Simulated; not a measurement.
Bi₂Te₃

The calculation's input:

```
crystal:
  lattice:
    - [2.1298538383, 1.2296716869, 10.8212156447]
    - [-2.1298538383, 1.2296716869, 10.8212156447]
    - [0.0, -2.4593433737, 10.8212156447]
  atoms:
    - { symbol: Bi, position: [0.3978667335, 0.3978667335, 0.3978667335] }
    - { symbol: Bi, position: [0.6021332665, 0.6021332665, 0.6021332665] }
    - { symbol: Te, position: [0.2140712378, 0.2140712378, 0.2140712378] }
    - { symbol: Te, position: [0.7859287622, 0.7859287622, 0.7859287622] }
    - { symbol: Te, position: [0.0, 0.0, 0.0] }
kpoints:
  mp_grid: { grid: [8, 8, 8] }
  band_path:
    path:
      - [0.0, 0.0, 0.0]
      - [0.5, 0.5, 0.5]
      - [0.8235290352, 0.1764709648, 0.5]
      - [0.5, -0.1764709648, 0.1764709648]
      - [0.5, 0.0, 0.0]
      - [0.3382354824, -0.3382354824, 0.0]
      - [0.6617645176, 0.0, 0.3382354824]
      - [0.5, 0.0, 0.5]
      - [0.169271, 0.169271, 0.455729]
    npoints: 1
hamiltonian:
  xc: pbe
scf:
  occupations: { method: fermi_dirac, width: 0.02 }
  n_extra_bands: 5
output:
  forces: true
  stress: true
  eigenvalues: true
  write_density: true
  write_potential: true
  elf: true
  volumetric_format: npy
```

Launched as:

```sh
dft run input.yaml --threads 2 --pin off --max-ram 20275MiB --backend cpu --events-out ev --progress --plain --runs-dir out
```

Below, planes, directions and counts refer to the conventional cell (a = 4.26 Å, b = 4.26 Å, c = 32.46 Å, α = 90.00°, β = 90.00°, γ = 120.00°).

Space group R-3m; started from the tetradymite prototype, which need not be the ambient phase; changed on purpose from its base cell (epitaxial xy strain -3.0%); computed pressure about 3 GPa in this cell.

Theory: DFT, PBE, plane waves, PAW.

What will maps of the valence pseudo-density and electron localisation function show?

Answer. Bi–Te (3.03 Å): the density is about 0.3 e/Å³ at the midpoint; the ELF peaks at about 0.65 in the valence shell of Te, 1.3 Å from its nucleus, and drops to about 0.35 between the two atoms.
Bi–Te (3.23 Å): ρ is about 0.21 e/Å³ halfway; the ELF peaks at about 0.65 in the valence shell of Te, 1.3 Å from its nucleus, and drops to about 0.30 between the two atoms.

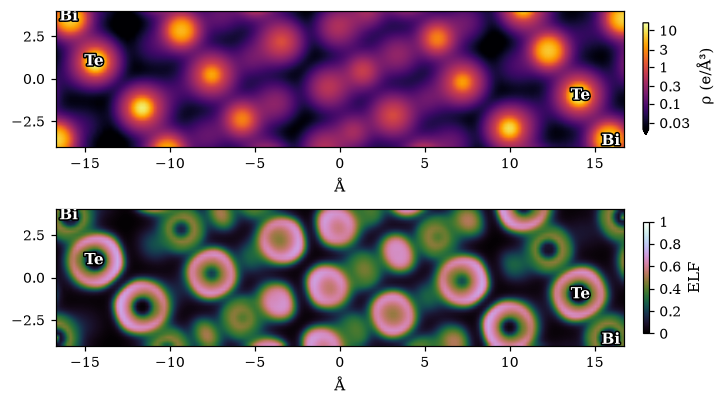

Computed valence pseudo-density and electron localisation function on the (111) plane of the conventional cell, in this order. Atoms just off the plane (Bi, 0.3 Å away and Te, 0.3 Å away) can leave unmarked features too.

Time and hardware: the PBE single point behind this (5 atoms in its input) took 12 s of wall time on 2 threads of AMD EPYC 7R13 (Zen 3), with a peak memory of 0.86 GiB. The host was shared, and the program was a development build.
